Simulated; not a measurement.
A series of calculations on Ba₈Zr₈O₂₃H

Part 1: Relaxation

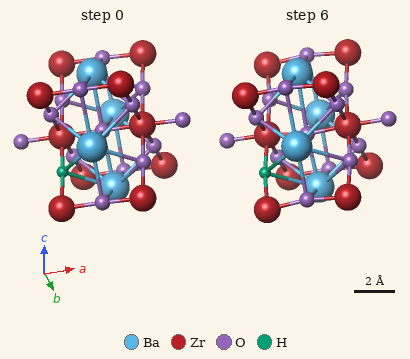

The structure of a defect cell of composition Ba8Zr8O23H (cell charge +1) before (left) and after (right) a relaxation, at one scale.

A ball-and-stick model of the atoms within 5.0 Å of the atom that moves most (axes of the cell of the calculation (origin shifted)), seen from a free direction.

The calculation used DFT, PBEsol, PAW, plane waves.

Input
```yaml
crystal:
  lattice:
    - [8.361961, 0.000000, 0.000000]
    - [0.000000, 8.361961, 0.000000]
    - [0.000000, 0.000000, 8.361961]
  atoms:
    - { symbol: Ba, position: [0.999807, 0.999138, 0.000645] }
    - { symbol: Ba, position: [0.999729, 0.001637, 0.496918] }
    - { symbol: Ba, position: [0.999036, 0.498508, 0.003909] }
    - { symbol: Ba, position: [0.998515, 0.500046, 0.497908] }
    - { symbol: Ba, position: [0.502642, 0.996884, 0.000934] }
    - { symbol: Ba, position: [0.502138, 0.003295, 0.498264] }
    - { symbol: Ba, position: [0.504255, 0.498696, 0.001469] }
    - { symbol: Ba, position: [0.505206, 0.499142, 0.497446] }
    - { symbol: Zr, position: [0.248033, 0.249523, 0.247783] }
    - { symbol: Zr, position: [0.247999, 0.250267, 0.749626] }
    - { symbol: Zr, position: [0.254825, 0.749105, 0.246513] }
    - { symbol: Zr, position: [0.248789, 0.750937, 0.750226] }
    - { symbol: Zr, position: [0.749558, 0.252149, 0.245575] }
    - { symbol: Zr, position: [0.747762, 0.248300, 0.751329] }
    - { symbol: Zr, position: [0.753127, 0.748082, 0.252982] }
    - { symbol: Zr, position: [0.748230, 0.748706, 0.752245] }
    - { symbol: O, position: [0.250577, 0.252508, 0.998614] }
    - { symbol: O, position: [0.249197, 0.755061, 0.998539] }
    - { symbol: O, position: [0.249404, 0.752130, 0.499159] }
    - { symbol: O, position: [0.748726, 0.249593, 0.002775] }
    - { symbol: O, position: [0.752741, 0.250292, 0.495374] }
    - { symbol: O, position: [0.747519, 0.749695, 0.995494] }
    - { symbol: O, position: [0.745643, 0.752934, 0.498461] }
    - { symbol: O, position: [0.003050, 0.248579, 0.249596] }
    - { symbol: O, position: [0.997239, 0.249859, 0.748183] }
    - { symbol: O, position: [0.994953, 0.751340, 0.245188] }
    - { symbol: O, position: [0.997625, 0.749176, 0.751817] }
    - { symbol: O, position: [0.500576, 0.248785, 0.251634] }
    - { symbol: O, position: [0.501666, 0.246199, 0.748005] }
    - { symbol: O, position: [0.498789, 0.749034, 0.247916] }
    - { symbol: O, position: [0.498794, 0.747717, 0.751937] }
    - { symbol: O, position: [0.248401, 0.997348, 0.250302] }
    - { symbol: O, position: [0.250399, 0.998052, 0.755616] }
    - { symbol: O, position: [0.252840, 0.500474, 0.250374] }
    - { symbol: O, position: [0.254368, 0.496426, 0.747825] }
    - { symbol: O, position: [0.751491, 0.002922, 0.252769] }
    - { symbol: O, position: [0.752301, 0.001369, 0.751613] }
    - { symbol: O, position: [0.751237, 0.503708, 0.251894] }
    - { symbol: O, position: [0.749632, 0.502817, 0.750243] }
    - { symbol: H, position: [0.252083, 0.253990, 0.504588] }
  symmetry: { detect: false }
kpoints:
  mp_grid: { grid: [1, 1, 1], shift: [0.25, 0.25, 0.25] }
hamiltonian:
  xc: pbesol
total_charge: 1
scf:
  occupations: { method: fermi_dirac, width: 0.01 }
relax:
  f_tol: 0.03
  max_steps: 80
  escape_saddle: false
  adjacent_minimum: "off"
output:
  forces: true
  eigenvalues: true
  populations: true
  charged_corrections: { epsilon: 40 }
```

Launched with:
```bash
dft run in.yaml --threads 8 --pin off --max-ram 118750MiB --runs-dir r --events-out ev --progress --plain --backend cuda --devices 0, --max-vram 170GiB
```

> What changed between the two?

The largest move is that of O29, 0.19 Å roughly along [−1 1 −3]. Largest moves by element: O 0.19 Å, H 0.14 Å, Zr 0.08 Å, Ba 0.07 Å. The cell doesn't change. Among the contacts that change: Ba7–O28 2.957 → 3.129 Å, Ba5–O28 2.972 → 3.130 Å, Ba8–O29 2.977 → 2.834 Å, Ba7–O29 2.992 → 3.134 Å. Bond angles that change, for instance: Zr10–O29–Zr14 178.2° → 167.4°, Zr9–O28–Zr13 177.5° → 167.7°, O25–Zr10–O29 178.8° → 171.6°. The energy falls by 0.689 eV per cell of the calculation in 6 geometry steps. The largest force component goes from 2.4 to 0.0044 eV/Å. The run took 4.9 s on 1 × NVIDIA GB200 with 8 threads of Arm Neoverse-V2, peak memory 1.7 GiB.

Limits of the set-up: the periodic images lie only 8.4 Å apart, so the values are limited by the cell's size; the cell is charged, on a uniform background, and energies carry no finite-size correction.

Part 2: Relaxation

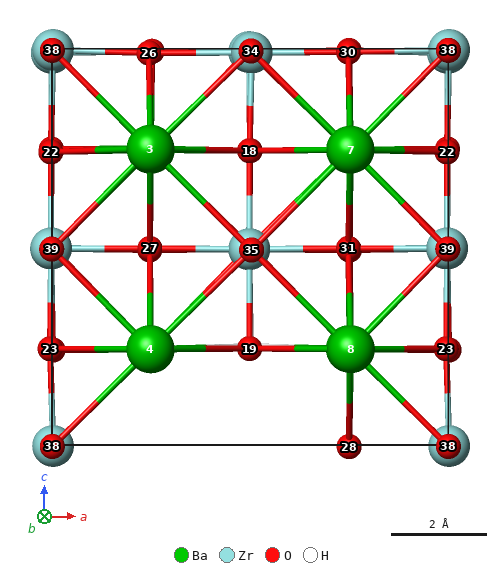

This is the input geometry for a relaxation of a defect cell of composition Ba$_{8}$Zr$_{8}$O$_{23}$H (cell charge −1). A ball-and-stick model of the cell of the calculation (origin shifted), seen along the b axis.

All numbers below come from DFT, PBEsol, PAW, plane waves.

Input file:
```yaml
crystal:
  lattice:
    - [8.361961, 0.000000, 0.000000]
    - [0.000000, 8.361961, 0.000000]
    - [0.000000, 0.000000, 8.361961]
  atoms:
    - { symbol: Ba, position: [0.999807, 0.999138, 0.000645] }
    - { symbol: Ba, position: [0.999729, 0.001637, 0.496918] }
    - { symbol: Ba, position: [0.999036, 0.498508, 0.003909] }
    - { symbol: Ba, position: [0.998515, 0.500046, 0.497908] }
    - { symbol: Ba, position: [0.502642, 0.996884, 0.000934] }
    - { symbol: Ba, position: [0.502138, 0.003295, 0.498264] }
    - { symbol: Ba, position: [0.504255, 0.498696, 0.001469] }
    - { symbol: Ba, position: [0.505206, 0.499142, 0.497446] }
    - { symbol: Zr, position: [0.248033, 0.249523, 0.247783] }
    - { symbol: Zr, position: [0.247999, 0.250267, 0.749626] }
    - { symbol: Zr, position: [0.254825, 0.749105, 0.246513] }
    - { symbol: Zr, position: [0.248789, 0.750937, 0.750226] }
    - { symbol: Zr, position: [0.749558, 0.252149, 0.245575] }
    - { symbol: Zr, position: [0.747762, 0.248300, 0.751329] }
    - { symbol: Zr, position: [0.753127, 0.748082, 0.252982] }
    - { symbol: Zr, position: [0.748230, 0.748706, 0.752245] }
    - { symbol: O, position: [0.250577, 0.252508, 0.998614] }
    - { symbol: O, position: [0.249197, 0.755061, 0.998539] }
    - { symbol: O, position: [0.249404, 0.752130, 0.499159] }
    - { symbol: O, position: [0.748726, 0.249593, 0.002775] }
    - { symbol: O, position: [0.752741, 0.250292, 0.495374] }
    - { symbol: O, position: [0.747519, 0.749695, 0.995494] }
    - { symbol: O, position: [0.745643, 0.752934, 0.498461] }
    - { symbol: O, position: [0.003050, 0.248579, 0.249596] }
    - { symbol: O, position: [0.997239, 0.249859, 0.748183] }
    - { symbol: O, position: [0.994953, 0.751340, 0.245188] }
    - { symbol: O, position: [0.997625, 0.749176, 0.751817] }
    - { symbol: O, position: [0.500576, 0.248785, 0.251634] }
    - { symbol: O, position: [0.501666, 0.246199, 0.748005] }
    - { symbol: O, position: [0.498789, 0.749034, 0.247916] }
    - { symbol: O, position: [0.498794, 0.747717, 0.751937] }
    - { symbol: O, position: [0.248401, 0.997348, 0.250302] }
    - { symbol: O, position: [0.250399, 0.998052, 0.755616] }
    - { symbol: O, position: [0.252840, 0.500474, 0.250374] }
    - { symbol: O, position: [0.254368, 0.496426, 0.747825] }
    - { symbol: O, position: [0.751491, 0.002922, 0.252769] }
    - { symbol: O, position: [0.752301, 0.001369, 0.751613] }
    - { symbol: O, position: [0.751237, 0.503708, 0.251894] }
    - { symbol: O, position: [0.749632, 0.502817, 0.750243] }
    - { symbol: H, position: [0.252083, 0.253990, 0.504588] }
  symmetry: { detect: false }
kpoints:
  mp_grid: { grid: [1, 1, 1], shift: [0.25, 0.25, 0.25] }
hamiltonian:
  xc: pbesol
total_charge: -1
scf:
  occupations: { method: fermi_dirac, width: 0.01 }
relax:
  f_tol: 0.03
  max_steps: 80
  escape_saddle: false
  adjacent_minimum: "off"
output:
  forces: true
  eigenvalues: true
  populations: true
  charged_corrections: { epsilon: 40 }
```

Launched with:
```bash
dft run in.yaml --threads 8 --pin off --max-ram 118750MiB --runs-dir r --events-out ev --progress --plain --backend cuda --devices 0, --max-vram 170GiB
```

Predict the outcome.

The atom that moves furthest is O33 (0.28 Å along [2 0 −1]). By element the largest moves are O 0.28 Å, H 0.08 Å, Ba 0.07 Å, Zr 0.06 Å. The cell doesn't change. Among the contacts that change: Ba1–O33 2.931 → 3.201 Å, Ba6–O33 3.011 → 2.742 Å, Ba7–O28 2.957 → 3.197 Å, Ba5–O31 2.946 → 3.174 Å. Bond angles that change, for instance: Zr10–O25–Zr14 178.9° → 165.0°, Zr9–O34–Zr11 178.4° → 165.3°, Zr14–O39–Zr16 179.0° → 166.5°. Over 12 geometry steps the energy falls by 0.503 eV per cell of the calculation. Largest force component: 1.1 eV/Å at the start, 0.012 eV/Å at the end.

The structure at the end:

```
Ba Zr O H
1.0
     8.36196    0.00000    0.00000
     0.00000    8.36196    0.00000
     0.00000    0.00000    8.36196
Ba Zr O H
8 8 23 1
Direct
  0.99854 0.00276 0.00072
  0.99584 0.99715 0.50314
  0.99964 0.50076 0.99985
  0.99575 0.50461 0.49971
  0.49805 0.00216 0.99974
  0.50164 0.99859 0.49979
  0.49761 0.50173 0.99887
  0.50328 0.50439 0.49634
  0.24890 0.25067 0.24547
  0.24966 0.25132 0.75404
  0.24872 0.75117 0.25029
  0.25028 0.75029 0.74864
  0.75000 0.25015 0.25094
  0.74921 0.25157 0.74936
  0.74918 0.75043 0.24857
  0.74989 0.75105 0.75099
  0.25069 0.24967 0.99979
  0.25508 0.75348 0.99919
  0.24052 0.74876 0.49976
  0.74686 0.24516 0.00043
  0.75175 0.25994 0.49986
  0.74254 0.75779 0.99978
  0.75553 0.74467 0.49980
  0.00152 0.27397 0.25427
  0.00139 0.21861 0.75001
  0.99965 0.72239 0.24403
  0.00038 0.77207 0.75704
  0.49961 0.22011 0.25737
  0.50085 0.27225 0.74452
  0.50078 0.77150 0.25648
  0.50097 0.72197 0.74369
  0.22853 0.99963 0.25515
  0.28097 0.00066 0.74230
  0.28094 0.49905 0.24963
  0.22610 0.49868 0.74524
  0.77769 0.99944 0.25600
  0.72855 0.99945 0.74308
  0.72868 0.50005 0.24238
  0.77870 0.50058 0.75568
  0.24440 0.25577 0.49975
```

The end point in the same view:

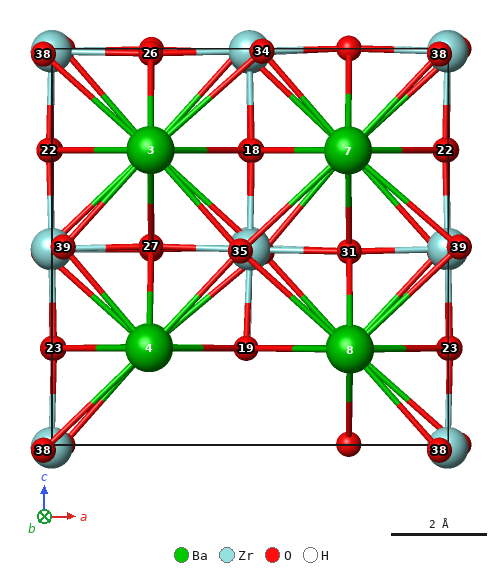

Limits of the set-up: the periodic images lie only 8.4 Å apart, so the values are limited by the cell's size; the cell is charged, on a uniform background, and energies carry no finite-size correction.

Part 3: Defect

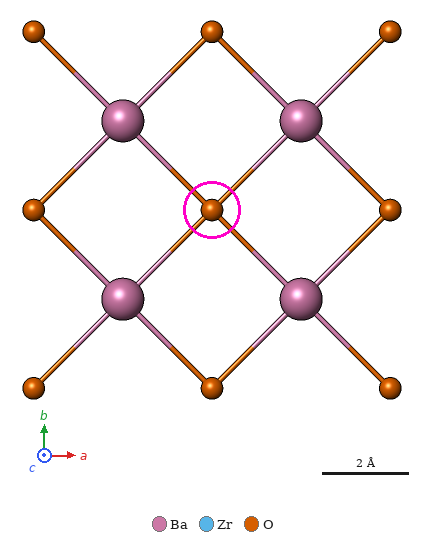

Perfect BaZrO3. A ball-and-stick model of the atoms within 6.0 Å of one point, in a slice 3.4 Å thick across the line of sight, seen along the c axis.

The calculation used DFT, PBEsol, PAW, plane waves. Set-up: plane-wave cutoff 420 eV; k-point mesh 1 × 1 × 1; mesh shifted by (0.25, 0.25, 0.25); collinear spin. Fermi-Dirac smearing of 0.01 eV. The axes drawn are those of the host's conventional cell.

An oxygen atom is replaced by hydrogen at the ringed place, in charge state 0. The supercell has 40 sites, and the atoms are relaxed at the host's cell.

Question: Predict the relaxed surroundings of the defect.

Answer: In the host the O atom has 2 Zr at 2.09 Å; the H atom ends with 2 Zr at 2.15 Å. Of the host's atoms, an oxygen atom moves furthest from its site, by 0.08 Å. The cell's net moment is 1.00 μB.

The relaxed defect, seen from the same direction:

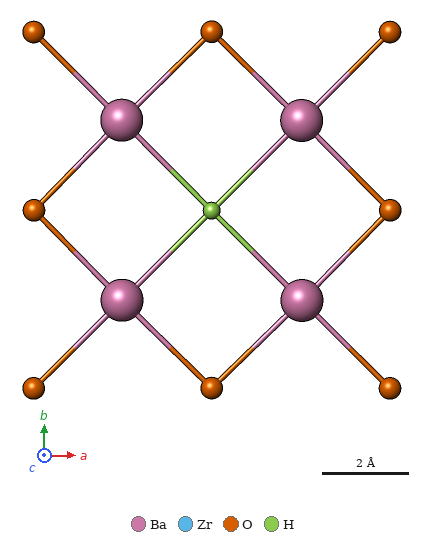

Limits of the set-up: the periodic images lie only 8.4 Å apart, so the values are limited by the cell's size.
